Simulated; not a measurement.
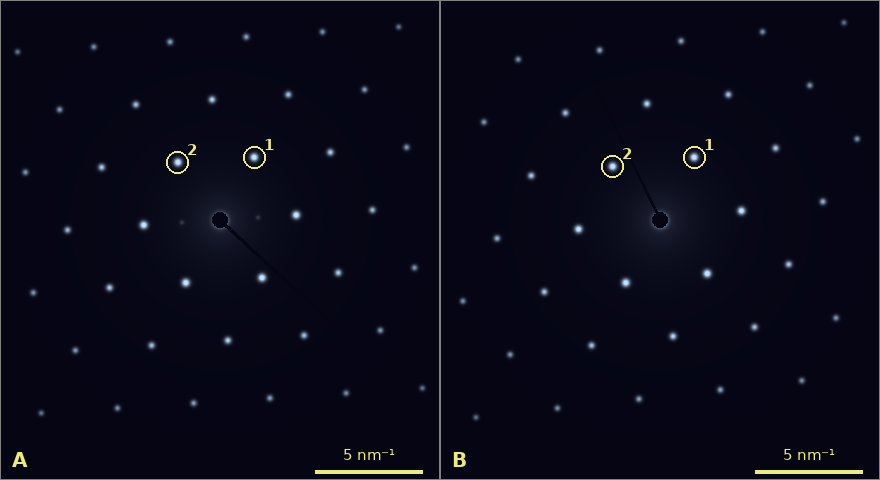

Kinematic electron diffraction patterns (200 kV, B = 0.5 Å², same scale) along [1-10] of the run's own cell, for the start and the end of one relaxation of BaPb3 with DFT PBE, scalar-relativistic, plane waves, PAW. k mesh 14×14×14. The start is a generated model structure, and the relaxation ends in the nearest stationary point of its symmetry, not necessarily the ground state. Spot 1 is -1 -1 0 and spot 2 is 1 1 -2 in both.

Start structure:

```yaml
crystal:
  lattice:
    - [-2.49535, 2.49535, 5.57403]
    - [2.49535, -2.49535, 5.57403]
    - [2.49535, 2.49535, -5.57403]
  atoms:
    - { symbol: Ba, position: [0.00000, 0.00000, 0.00000] }
    - { symbol: Pb, position: [0.50000, 0.50000, 0.00000] }
    - { symbol: Pb, position: [0.25000, 0.75000, 0.50000] }
    - { symbol: Pb, position: [0.75000, 0.25000, 0.50000] }
```

Which pattern belongs to the start structure, and which to the relaxed one?

Answer. A is the start: its cell gives d(1) = 2.982 Å, d(2) = 2.982 Å and an angle of 64.7°. B is the relaxed structure, with d(1) = 2.981 Å (-0.0 %), d(2) = 2.981 Å (-0.0 %) and 70.0°.

Summarise the relaxation behind the change.

Answer. The volume changed by -0.9 % to 34.40 Å³ an atom; the fractional coordinates hardly changed; the space group stayed I4/mmm (No. 139); the free energy fell by 21 meV an atom. Relaxed cell: a = 6.342 Å, b = 6.342 Å, c = 6.342 Å, α = 132.12°, β = 132.12°, γ = 70.04°.

The PBE cell relaxation behind this (4 atoms in its input) needed 5.9 min of wall time on one thread of Arm Neoverse V1, with a peak memory of 1 GiB. Command: `dft run input.yaml --threads 1 --pin off --max-ram 2560MiB --backend cpu --events-out ev --progress --plain --runs-dir out`. The host was shared with other jobs. The program was a development build.
